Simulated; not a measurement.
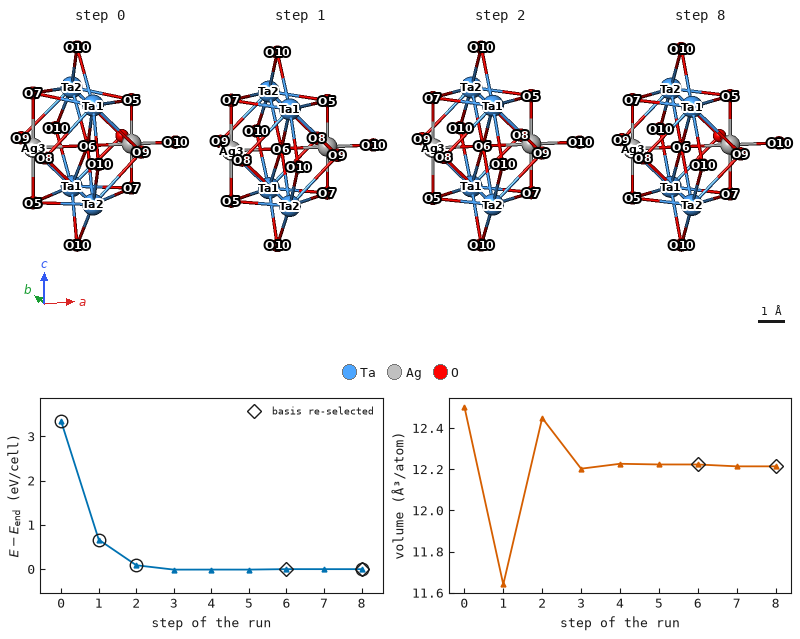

Frames of a relaxation of solid TaAgO₃ (built on the CsInF3-225 type type), marked on the history of the run. Style: ball-and-stick. Shown: the atoms within 4.2 Å of the atom that moves most (axes of the conventional cell (4 times the calculation's cell)), slightly off an axis. Lengths and directions refer to the drawn axes.

These are results of DFT, PBEsol, plane waves, PAW, not measurements.

Input file:
```yaml
crystal:
  lattice:
    - [0.0, 3.96894878, 3.96894878]
    - [3.96894878, 0.0, 3.96894878]
    - [3.96894878, 3.96894878, 0.0]
  atoms:
    - { symbol: Ta, position: [0.25, 0.25, 0.25] }
    - { symbol: Ta, position: [0.75, 0.75, 0.75] }
    - { symbol: Ag, position: [0.5, 0.5, 0.5] }
    - { symbol: Ag, position: [0.0, 0.0, 0.0] }
    - { symbol: O, position: [0.22295747, 0.22295747, 0.77704253] }
    - { symbol: O, position: [0.22295747, 0.77704253, 0.77704253] }
    - { symbol: O, position: [0.77704253, 0.77704253, 0.22295747] }
    - { symbol: O, position: [0.22295747, 0.77704253, 0.22295747] }
    - { symbol: O, position: [0.77704253, 0.22295747, 0.77704253] }
    - { symbol: O, position: [0.77704253, 0.22295747, 0.22295747] }
kpoints:
  mp_grid: { grid: [6, 6, 6] }
hamiltonian:
  xc: pbesol
scf:
  occupations: { method: fermi_dirac, width: 0.03 }
relax:
  f_tol: 0.01
  cell: {}
  max_steps: 120
```

Command:
```bash
dft run input.yaml --threads 4 --pin off --max-ram 4608MiB --backend cpu --events-out ev --progress --plain --runs-dir out
```

### Describe the path.

The largest moves relative to the cell, 0.21 Å, are those of O5, O6, O7, O8, O9 and O10. O6 goes along −a. Ag and Ta stay in place. Cell: a = b = c 7.938 → 7.876 Å (−0.8 %). Volume −2.3 %. Among the contacts that change: Ag3–O10 2.199 → 1.969 Å, Ag4–O10 1.770 → 1.969 Å, Ta1–O10 2.815 → 2.785 Å. Among the angles between lasting bonds that change: Ta1–O6–Ta1 171.3° → 180.0°, Ta1–O6–Ag4 94.4° → 90.0°, Ta1–O6–Ag3 85.6° → 90.0°. The space group (tolerance 0.01 Å) goes from Fm-3m (No. 225) to Pm-3m (No. 221). Over 6 accepted moves (8 points after the start) the energy falls by 3.339 eV per cell of the calculation. Largest force component: 6.2 eV/Å at the start, under 0.0001 eV/Å at the end. Pressure: 9.84 GPa at the start and 0.00 GPa at the end. The SCF was repeated twice at an unchanged geometry on a basis and grid sized afresh for the cell, which shifted the energy by 10.5 meV per cell of the calculation at most. Cost: 26 s on 4 threads of Arm Neoverse N1 (shared host), peak memory 0.56 GiB. Energy changes below include the shifts from bases selected anew. From step 0 to 1: O atoms move most (0.13 Å), volume −6.9 %, energy −2.672 eV per cell of the calculation. From step 1 to 2: O atoms move most (0.05 Å), volume +6.9 %, energy −0.579 eV per cell of the calculation. From step 2 to 8: O atoms move most (0.04 Å), volume −1.9 %, energy −88.2 meV per cell of the calculation.

| step | E − E(0), meV/atom | largest force component, eV/Å | pressure, GPa | volume, Å³/atom | note |
| --- | --- | --- | --- | --- | --- |
| 0 | 0.00 | 6.1825 | 9.84 | 12.504 |  |
| 1 | -267.21 | 2.2692 | 12.63 | 11.641 |  |
| 2 | -325.06 | 0.6285 | -2.91 | 12.449 |  |
| 3 | -334.94 | 0.0164 | 0.31 | 12.203 |  |
| 4 | -334.87 | 0.0003 | -0.05 | 12.227 |  |
| 5 | -334.88 | 0.0002 | 0.00 | 12.223 |  |
| 6 | -333.84 | 0.0002 | -0.14 | 12.223 | same geometry, new basis |
| 7 | -333.88 | 0.0000 | 0.00 | 12.214 |  |
| 8 | -333.88 | 0.0001 | 0.00 | 12.214 | same geometry, new basis |
